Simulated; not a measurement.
# Geometry relaxation of Rh (part 2 of 2)

Continued. System: Rh (I4₁/amd, 2 atoms in the cell). Method: DFT, PBE, PAW with the program's default frozen-core files, scalar-relativistic, no spin polarisation; cutoff 420 eV, 18×18×18 k-mesh, Fermi–Dirac smearing of 0.08 eV. Its volume is 0.45 times that of the source entry. It belongs to a series of runs on one base structure; here: shape and atoms relaxed at 0.45 of the volume.

Geometry of the input (Å; fractional positions):
```
-1.8349  1.8349  1.0437
1.8349  -1.8349  1.0437
1.8349  1.8349  -1.0437
Rh -0.3750  -0.1250  -0.2500
Rh 0.3750  0.1250  0.2500
```

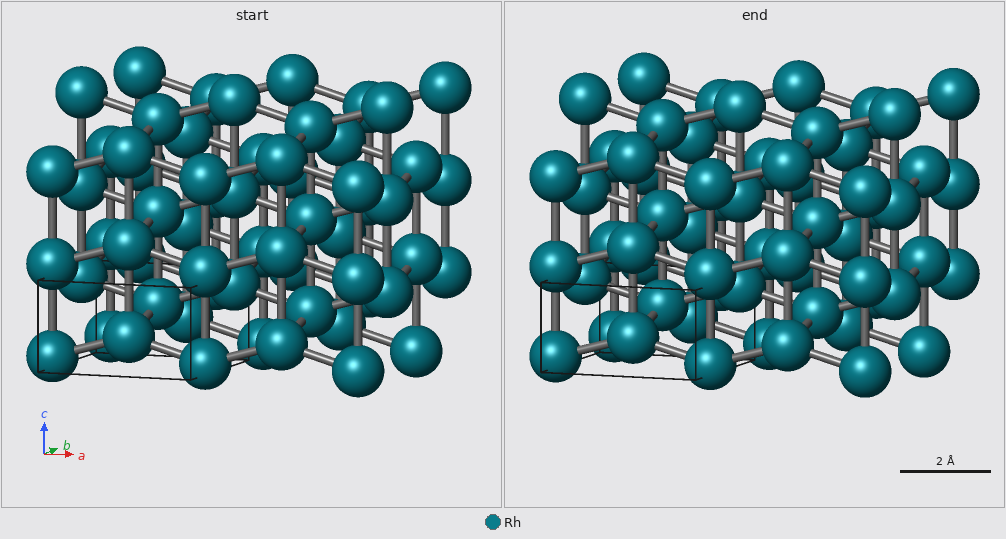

**Figure 1.** Before (left) and after (right) the relaxation, at one scale (ball-and-stick view of the cell 2 times as large as that of the calculation, set on its symmetry axes, repeated 2 × 2 × 3, seen slightly off an axis). No atom moves by more than 0.005 Å relative to the cell. The drawn cell changes at constant volume: a = b 3.670 → 3.717 Å (+1.3 %), c 2.087 → 2.035 Å (−2.5 %). Among the contacts that change: Rh1–Rh1 2.087 → 2.035 Å, Rh1–Rh2 1.908 → 1.927 Å. The space group stays I4_1/amd (No. 141). The energy falls by 0.176 eV per cell of the calculation in 3 geometry steps. All forces vanish by symmetry, so only the cell relaxes. Pressure: 1085.01 GPa at the start and 1078.67 GPa at the end. A last SCF at the same geometry on a re-selected plane-wave basis shifts the energy by −0.3 meV per cell of the calculation. (Atoms are counted from 1 in the order of the input.)

```
basis re-selected at this cell: Δ(F+E_penalty+E_count) = -2.742e-4 eV, ΔP = -0.063 GPa vs the last step (what re-selecting the basis moved, of the pressure what is left beyond the Pulay correction that the steps carried, after the strain that the cell walked since its last selection, with what the two solves' SCF thresholds leave and, on support functions, any second-order correction that the steps lacked; it is no measure of the basis error at this ecutwfc). This SCF's stress stands 1.30e-1 GPa from its target on what of the cell is left free (relax.cell.stress_tol is 6.40e-1 GPa) and its largest allowed force component is 1.39e-17 eV/Å (relax.f_tol is 5.00e-3 eV/Å): within both
SCF converged after 6 iterations
Free energy (F): -12777.062561 eV
Harris-Foulkes:  -12777.062561 eV  (|F-HF|=3.64e-12)
Internal energy: -12777.039086 eV  (E = F + TS)
E sigma→0 (E₀):  -12777.050823 eV
Entropy (-TS):   -0.023475 eV (-11.738 meV/atom)
Fermi energy:    49.406899 eV
--- Per-component energies (eV) ---
  E_band       = 611.284368
  E_kinetic    = 1254.987580
  E_local      = -1593.489462  (includes V_loc(G=0)·N_el)
  E_nonlocal   = 758.731571
  E_hartree    = 678.040950
  E_xc         = -468.135570
  E_vxc        = -590.431759  (∫ρ·V_xc dr)
  E_paw        = -7197.470633  (= ΣΔE_a)
  E_vpaw       = -574.597393  (= ΣTr[D̂ρ^β])
  E_aug_tail   = 0.001926  (compensation charges beyond the density's cutoff)
  E_ewald      = -6209.705447
  E_smearing   = -0.023475  (= −TS)
  E_closure    = 0.000000  (closes the sum)
  Σ components = -12777.062561   (vs F -12777.062561, Δ=0.00e0)
--- Forces (eV/Å), atoms counted from 1 ---
  atom   1  Rh     0.00000000    -0.00000000     0.00000000
  atom   2  Rh     0.00000000    -0.00000000     0.00000000
  max |Σ_I F_I| component: 8.33e-17 eV/Å
--- Stress (GPa, compression-positive) ---
     1078.739714       0.000000       0.000000
        0.000000    1078.739714       0.000000
       -0.000000       0.000000    1078.544539
  P = ⅓ Tr σ = 1078.6747 GPa (10786.747 kbar)
--- Band table (eV; the first three rows and the last of 480) ---
  k-point 0: bands = ["-34.4173", "-31.2646", "-3.7949", "-3.7949", "1.6431", "1.7234", "1.9429", "1.9429", "31.6368", "35.5218", "37.0817", "37.7215", "38.2496", "45.9028", "45.9028", "46.1489", "46.1489", "52.6938", "55.9716", "60.7640", "60.7640"]
  k-point 1: bands = ["-34.3947", "-31.2900", "-3.7638", "-3.7633", "1.5320", "1.7268", "1.8827", "2.0000", "31.7510", "35.6130", "37.1630", "37.6694", "38.2346", "45.9406", "46.0057", "46.2269", "46.2466", "52.5254", "55.3675", "60.5662", "61.3499"]
  k-point 2: bands = ["-34.3275", "-31.3653", "-3.6710", "-3.6686", "1.2940", "1.7060", "1.7372", "2.0786", "32.0905", "35.8844", "37.3210", "37.5258", "38.2808", "46.0449", "46.2976", "46.4550", "46.5172", "52.0398", "54.0608", "59.9781", "62.5853"]
  k-point 479: bands = ["-32.7957", "-32.7957", "-5.1316", "-5.1316", "1.6197", "1.6197", "2.7656", "2.7656", "37.2968", "37.2968", "39.6682", "39.6682", "44.7797", "44.7797", "46.2372", "46.2372", "47.4981", "47.4981", "50.2575", "50.2575", "66.8216"]
--- Relaxed structure (4 steps of the walk, 4 accepted, 1 SCFs on fresh bases) ---
  F+E_penalty+E_count = -12777.06256117 eV   max|allowed force component| = 1.388e-17 eV/Å   (the final SCF, on the basis selected at the relaxed cell)
  cell:  # Å, volume = 14.0560 Å³
    - [-1.8583664088378051, 1.8583664088378051, 1.0175123899875531]
    - [1.8583664088378051, -1.8583664088378051, 1.0175123899875531]
    - [1.8583664088378051, 1.8583664088378051, -1.0175123899875531]
  atoms:
    - { symbol: Rh, position: [-0.375, -0.125, -0.25] }
    - { symbol: Rh, position: [0.375, 0.125, 0.25] }
```

### File rho_z.tsv
```
# z_ang	rho[e/angstrom^3]
# format = dft-planar-average/11
# lattice	-1.858366409	1.858366409	1.017512390
# lattice	1.858366409	-1.858366409	1.017512390
# lattice	1.858366409	1.858366409	-1.017512390
# sites	2
# site	45	-0.000000000	-0.929183204	-0.254378097
# site	45	0.000000000	0.929183204	0.254378097
0.000000	1.665580e0
0.140911	1.811437e0
0.281822	2.193109e0
0.422734	2.654283e0
0.563645	3.021332e0
0.704556	3.163021e0
0.845467	3.021332e0
0.986378	2.654283e0
1.127289	2.193109e0
1.268201	1.811437e0
1.409112	1.665580e0
1.550023	1.811437e0
1.690934	2.193109e0
1.831845	2.654283e0
1.972756	3.021332e0
2.113668	3.163021e0
2.254579	3.021332e0
2.395490	2.654283e0
2.536401	2.193109e0
2.677312	1.811437e0
```

### File v_z.tsv
```
# z_ang	v_es[eV]	v_tot[eV]
# format = dft-planar-average/11
# xc	pbe
# density_cutoff_ev	1680
# datasets	Rh=:simpson_from_first_knot:soft
# lattice	-1.858366409	1.858366409	1.017512390
# lattice	1.858366409	-1.858366409	1.017512390
# lattice	1.858366409	1.858366409	-1.017512390
# sites	2
# site	45	-0.000000000	-0.929183204	-0.254378097
# site	45	0.000000000	0.929183204	0.254378097
0.000000	2.224093e1	4.831780e0
0.140911	2.143647e1	3.891670e0
0.281822	1.928391e1	1.362997e0
0.422734	1.661625e1	-1.796689e0
0.563645	1.458820e1	-4.223646e0
0.704556	1.387093e1	-5.088262e0
0.845467	1.458820e1	-4.223646e0
0.986378	1.661625e1	-1.796689e0
1.127289	1.928391e1	1.362997e0
1.268201	2.143647e1	3.891670e0
1.409112	2.224093e1	4.831780e0
1.550023	2.143647e1	3.891670e0
1.690934	1.928391e1	1.362997e0
1.831845	1.661625e1	-1.796689e0
1.972756	1.458820e1	-4.223646e0
2.113668	1.387093e1	-5.088262e0
2.254579	1.458820e1	-4.223646e0
2.395490	1.661625e1	-1.796689e0
2.536401	1.928391e1	1.362997e0
2.677312	2.143647e1	3.891670e0
```

### Trajectory as extended XYZ (Å, eV, eV/Å), 5 frames, from step=1 to step=5
```
2
Lattice="-1.8349 1.8349 1.0437 1.8349 -1.8349 1.0437 1.8349 1.8349 -1.0437" Properties=species:S:1:pos:R:3:forces:R:3 step=1 energy=-12776.88593 pressure_GPa=1085.01
Rh    0.0000   -0.9174   -0.2609    0.0000   0.0000   0.0000
Rh    0.0000    0.9174    0.2609    0.0000   0.0000   0.0000
2
Lattice="-1.8803 1.8803 0.9939 1.8803 -1.8803 0.9939 1.8803 1.8803 -0.9939" Properties=species:S:1:pos:R:3:forces:R:3 step=2 energy=-12776.90601 pressure_GPa=1080.21
Rh    0.0000   -0.9401   -0.2485    0.0000   0.0000   0.0000
Rh    0.0000    0.9401    0.2485    0.0000   0.0000   0.0000
2
Lattice="-1.8573 1.8573 1.0187 1.8573 -1.8573 1.0187 1.8573 1.8573 -1.0187" Properties=species:S:1:pos:R:3:forces:R:3 step=3 energy=-12777.06192 pressure_GPa=1078.84
Rh    0.0000   -0.9287   -0.2547    0.0000   0.0000   0.0000
Rh    0.0000    0.9287    0.2547    0.0000   0.0000   0.0000
2
Lattice="-1.8584 1.8584 1.0175 1.8584 -1.8584 1.0175 1.8584 1.8584 -1.0175" Properties=species:S:1:pos:R:3:forces:R:3 step=4 energy=-12777.06229 pressure_GPa=1078.74
Rh    0.0000   -0.9292   -0.2544    0.0000   0.0000   0.0000
Rh    0.0000    0.9292    0.2544    0.0000   0.0000   0.0000
2
Lattice="-1.8584 1.8584 1.0175 1.8584 -1.8584 1.0175 1.8584 1.8584 -1.0175" Properties=species:S:1:pos:R:3:forces:R:3 step=5 energy=-12777.06256 pressure_GPa=1078.67
Rh    0.0000   -0.9292   -0.2544    0.0000   0.0000   0.0000
Rh    0.0000    0.9292    0.2544    0.0000   0.0000   0.0000
```

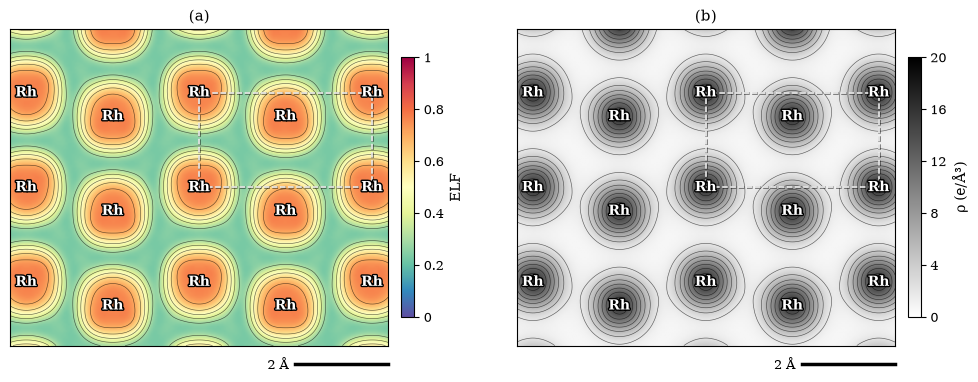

**Figure 2.** (a) electron localisation function; (b) valence electron density on the (010) plane of the conventional cell. Atoms in the plane: Rh. Rh–Rh (1.93 Å): ρ at the midpoint is about 1.7 e/Å³; the ELF is about 0.25 at the midpoint (no localised pair between them). Rh–Rh (2.04 Å): ρ is about 1.3 e/Å³ halfway; the ELF is about 0.25 at the midpoint (no shared electron pair). Away from the nuclei the density in this plane falls to 0.72 e/Å³ at its lowest. The strong features right at Rh lie inside the PAW spheres (semicore, d or f shells) and say nothing about bonding. In a PAW calculation such maps are meaningful between the atoms, not at the nuclei.

### Results in brief

```json
{"quantity": "outcome", "value": "converged"}
{"quantity": "space group (tolerance 0.01 Å)", "value": "I4₁/amd (141)"}
{"quantity": "electrons treated", "value": "34"}
{"quantity": "free energy", "value": "−12777.0626 eV"}
{"quantity": "Fermi energy", "value": "49.407 eV"}
{"quantity": "pressure", "value": "1078.67 GPa"}
{"quantity": "final volume", "value": "14.06 Å³"}
{"quantity": "largest force (length of the vector) at the end", "value": "under 0.001 eV/Å"}
{"quantity": "final cell", "value": "a = 2.818 Å, b = 2.818 Å, c = 2.818 Å, α = 97.49°, β = 97.49°, γ = 137.67°"}
{"quantity": "hardware", "value": "1 thread of Arm Neoverse V1, 24 GiB of memory available, shared host"}
{"quantity": "wall time", "value": "49 s"}
{"quantity": "peak memory", "value": "0.42 GiB"}
```

### Notes

The cell is under a pressure of 1079 GPa at this level, so it is not at its volume of zero pressure.
